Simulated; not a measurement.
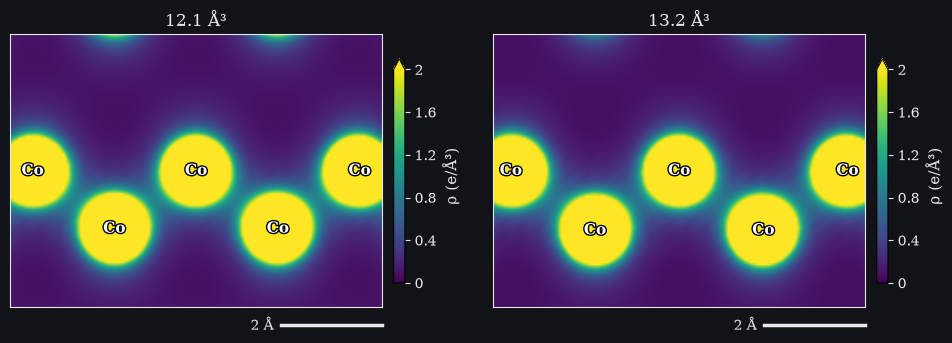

Co. The valence charge density (pseudo) of cells scaled evenly to different volumes (given per atom above each panel), on the (011̄) plane of each (indices in the axes of the cell below), at one length scale and on one colour scale.

A generated structure, not necessarily the stable one; the program warned that a starting moment wasn't kept; spin-polarised, but the moments vanished.

Level of theory: DFT, LDA (PW92), plane waves (420 eV) with PAW, scalar-relativistic.

Core electrons are frozen (PAW), and the valence fields are smoothed inside the atomic spheres.

The largest cell:

```
CELL_PARAMETERS angstrom
0.00000 2.36261 2.36261
2.36261 0.00000 2.36261
2.36261 2.36261 0.00000
ATOMIC_POSITIONS crystal
Co 0.12500 0.12500 0.12500
Co 0.87500 0.87500 0.87500
```

| volume (Å³/atom) | Co–Co contact in the plane (Å) | ρ at its midpoint (e/Å³) | pressure (GPa) | 
| --- | --- | --- | --- |
| 12.09 | 1.988 | 0.895 | 28.6 | 
| 12.64 | 2.017 | ? | ? | 
| 13.19 | 2.046 | 0.794 | 7.4 | 

### What values belong in the row with question marks?

Over the known rows ln ρ falls by 2.06 per Å of Co–Co distance (the line through the two), which gives 0.843 e/Å³ at 2.017 Å; the calculation gives 0.841 e/Å³. For the pressure, a straight line in volume between the neighbouring rows gives 18.0 GPa; the calculation gives 16.8, lower because pressure rises ever faster on compression.

Cost: 3 timed runs behind this (inputs of 2 atoms) needed 12 to 14 s of wall time each, on 2 threads of Arm Neoverse V1. The hosts were shared, and the program was a development build.
